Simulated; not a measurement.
# Al2GaN3: what the fields show

```cif
data_structure
_symmetry_space_group_name_H-M 'P 1'
_symmetry_Int_Tables_number 1
_cell_length_a 5.4685
_cell_length_b 5.4685
_cell_length_c 5.1032
_cell_angle_alpha 90.000
_cell_angle_beta 90.000
_cell_angle_gamma 120.000
_cell_volume 132.16
loop_
_atom_site_label
_atom_site_type_symbol
_atom_site_fract_x
_atom_site_fract_y
_atom_site_fract_z
_atom_site_occupancy
Al1 Al 0.66880 0.00000 0.99726 1
Al2 Al 0.33120 0.33120 0.99726 1
Al3 Al 0.00000 0.66880 0.99726 1
Al4 Al 0.00000 0.00000 0.49864 1
Ga1 Ga 0.66667 0.33333 0.49852 1
Ga2 Ga 0.33333 0.66667 0.49852 1
N1 N 0.67553 0.00000 0.37155 1
N2 N 0.32447 0.32447 0.37155 1
N3 N 0.00000 0.67553 0.37155 1
N4 N 0.00000 0.00000 0.87386 1
N5 N 0.66667 0.33333 0.88702 1
N6 N 0.33333 0.66667 0.88702 1
```

Space group P31m; a structure generated by program, which may or may not match a known phase.

Theory: DFT PBE, scalar-relativistic, plane waves, PAW.

Core electrons are frozen (PAW), and the valence fields are smoothed inside the atomic spheres.

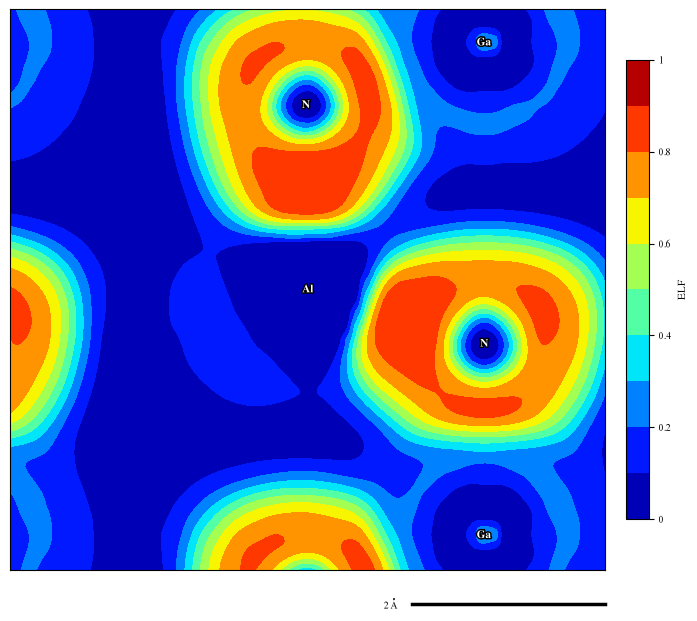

Figure 1. Electron localisation function on the (010) plane of the conventional cell.

Question: Read the bonding off the picture.

Answer: The section cuts through Al, Ga and N sites. Al–N (1.91 Å): the ELF peaks at about 0.90 in the valence shell of N, 0.7 Å from its nucleus, and is about 0.90 at the midpoint. Ga–N (1.98 Å): the ELF peaks at about 0.85 in the valence shell of N, 0.7 Å from its nucleus, and is about 0.45 at the midpoint.

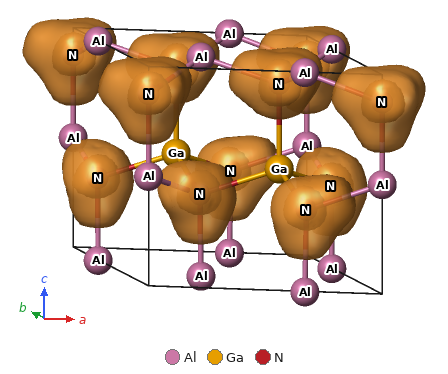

Figure 2. Isosurface of the electron localisation function at 0.75 (orange), seen slightly off an axis. Only the valence region is drawn (cores and ρ < 0.01 e/Å³ removed). Sticks mark near contacts.

Question: Describe the localisation domains.

Answer: At this value the surface marks out six regions on N in which the atom's valence shell and bonds are merged, counted in one cell of 12 atoms. Any copies at cell faces, edges or corners count once. Profiles from the grid: Al–N (1.89 Å): the ELF peaks at about 0.90 between the atoms, as expected for a polar covalent bond. Ga–N (1.96 Å): the ELF peaks at about 0.85 in the valence shell of N, 0.7 Å from its nucleus, and is about 0.45 at the midpoint.

Question: Metal or insulator at this level of theory?

Answer: It is gapped, with a Kohn–Sham gap of 3.2 eV at the computed k-points, an upper bound to the gap of this method.

Run time: a run of the PBE cell relaxation behind this (12 atoms in its input) took 8.2 s on 4 threads of Intel Xeon 6975P-C (Granite Rapids), with a peak memory of 0.59 GiB. Command: `dft run input.yaml --threads 4 --pin off --max-ram 8192MiB --backend cpu --events-out ev --progress --plain --runs-dir out`. The host was shared, and the program was a development build.
